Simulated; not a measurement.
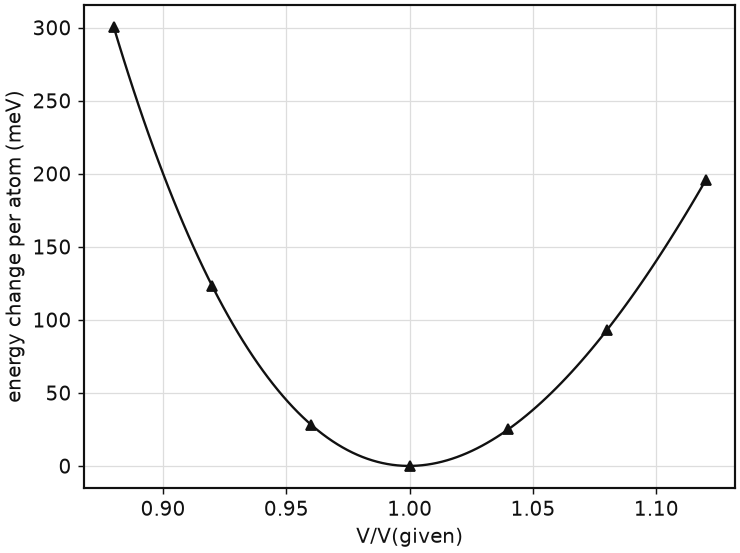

Plotted: energy change per atom against V/V(given) for Re, space group Fm-3m (No. 225).

The given structure:
```cif
data_structure
_symmetry_space_group_name_H-M 'P 1'
_symmetry_Int_Tables_number 1
_cell_length_a 2.7785
_cell_length_b 2.7785
_cell_length_c 2.7785
_cell_angle_alpha 60.000
_cell_angle_beta 60.000
_cell_angle_gamma 60.000
_cell_volume 15.17
loop_
_atom_site_label
_atom_site_type_symbol
_atom_site_fract_x
_atom_site_fract_y
_atom_site_fract_z
_atom_site_occupancy
Re1 Re 0.00000 0.00000 0.00000 1
```

Calculation: plane-wave DFT, scalar-relativistic PAW made under PBE with cores redone for the functional, no dispersion; the given relaxed cell is scaled uniformly, energy at zero smearing counts from the unscaled cell, pressure at the given Fermi-Dirac smearing is positive in compression. Level: RPBE, no spin polarisation.

- wave cutoff: 420 eV
- smearing width: 0.1 eV
- k mesh: 15×15×15

V(given) is 15.17 Å³/atom.

This calculation gives: equilibrium volume 15.16 Å³/atom and bulk modulus 351 GPa.

Now the level changes from RPBE to PBEsol, each curve being scaled from that level's own relaxed cell. The second calculation uses k mesh 16×16×16. Predict the effect.

The equilibrium volume falls from 15.16 to 14.60 Å³/atom (−3.7 %) and the bulk modulus rises from 351 to 391 GPa (+11 %).

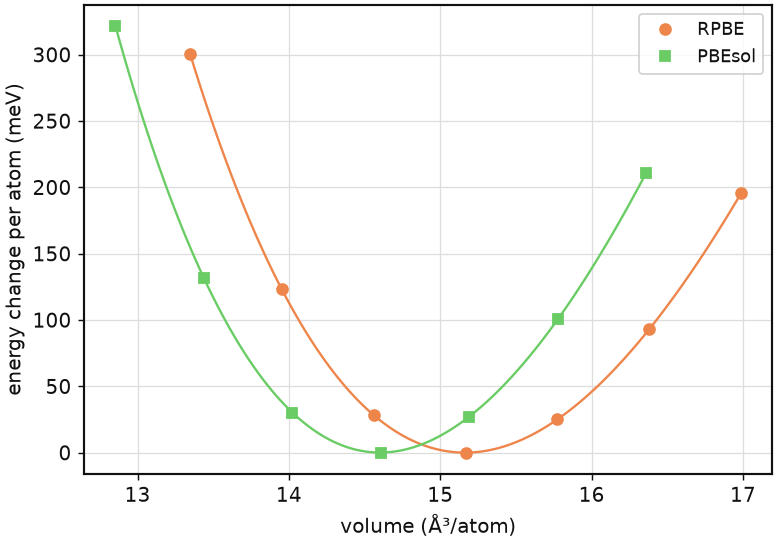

The two results together.

V0 and the bulk modulus come from third-order Birch–Murnaghan fits.

Wall time of the runs: RPBE equation of state (7 runs), 0.36 to 0.5 s each on 2 threads of AMD EPYC 9R45 (Zen 5); PBEsol equation of state (7 runs), 1.6 to 2.2 s each on 2 threads of Intel Xeon Platinum 8259CL (Skylake/Cascade Lake). Each time covers all that its run computed. The hosts were shared, and the program was a development build.
